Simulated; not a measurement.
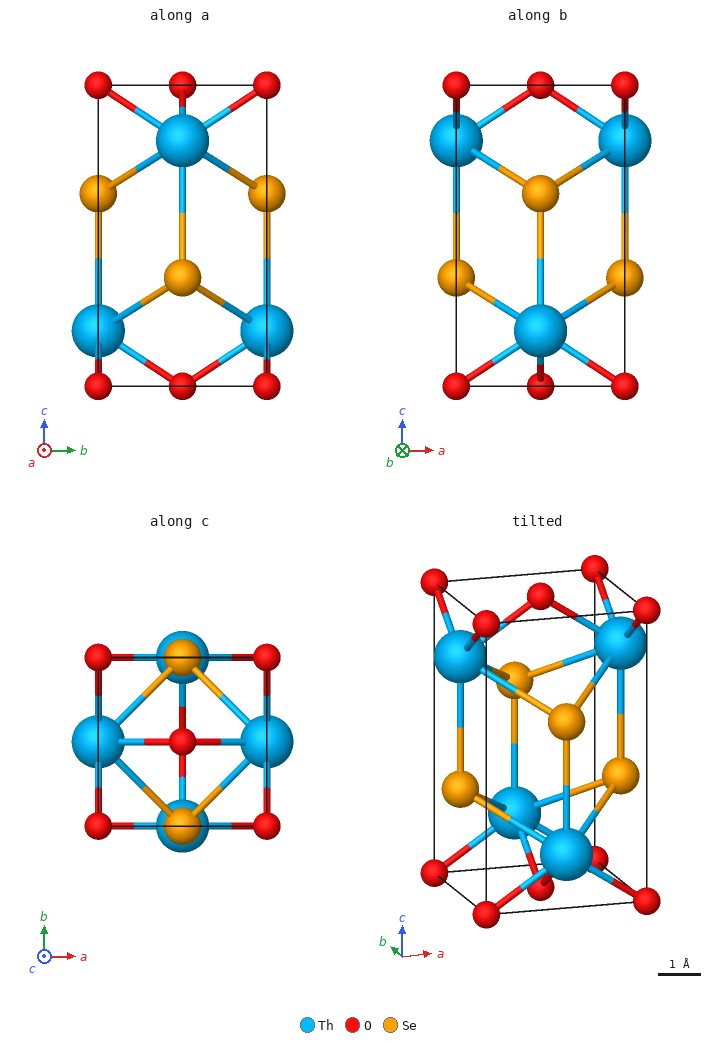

Ball-and-stick representation of a periodic structure, projected along the a axis, along the b axis, along the c axis and slightly off an axis. The frame is the conventional unit cell; atoms at its boundary are shown with their periodic copies.

Lattice parameters: a = 4.0711 Å, b = 4.0711 Å, c = 7.2719 Å, α = 90.000°, β = 90.000°, γ = 90.000°.

**Give the atomic positions as a CIF with its space group and independent sites, with free fractional coordinates to two decimals.**

```cif
data_structure
_symmetry_space_group_name_H-M 'P 4/n m m :1'
_symmetry_Int_Tables_number 129
_cell_length_a 4.0711
_cell_length_b 4.0711
_cell_length_c 7.2719
_cell_angle_alpha 90.000
_cell_angle_beta 90.000
_cell_angle_gamma 90.000
_cell_volume 120.53
loop_
_atom_site_label
_atom_site_type_symbol
_atom_site_symmetry_multiplicity
_atom_site_Wyckoff_symbol
_atom_site_fract_x
_atom_site_fract_y
_atom_site_fract_z
_atom_site_occupancy
Th1 Th 2 c 0.50 0.00 0.18 1
O1 O 2 a 0.00 0.00 0.00 1
Se1 Se 2 c 0.50 0.00 0.64 1
```

The cell started as a structure type known for this compound. It was relaxed with the program, DFT PBE, scalar-relativistic, plane waves, PAW under a constraint or pressure on the cell, so some stress remains.

Cost: the PBE fixed-volume relaxation behind this (6 atoms in its input) took 8.3 s (wall time) on 8 threads of Arm Neoverse V1, with a peak memory of 0.64 GiB. Launch command: `dft run input.yaml --threads 8 --pin off --max-ram 12288MiB --backend cpu --events-out ev --progress --plain --runs-dir out`. The host was shared, so the time is rough. The program was a development build.
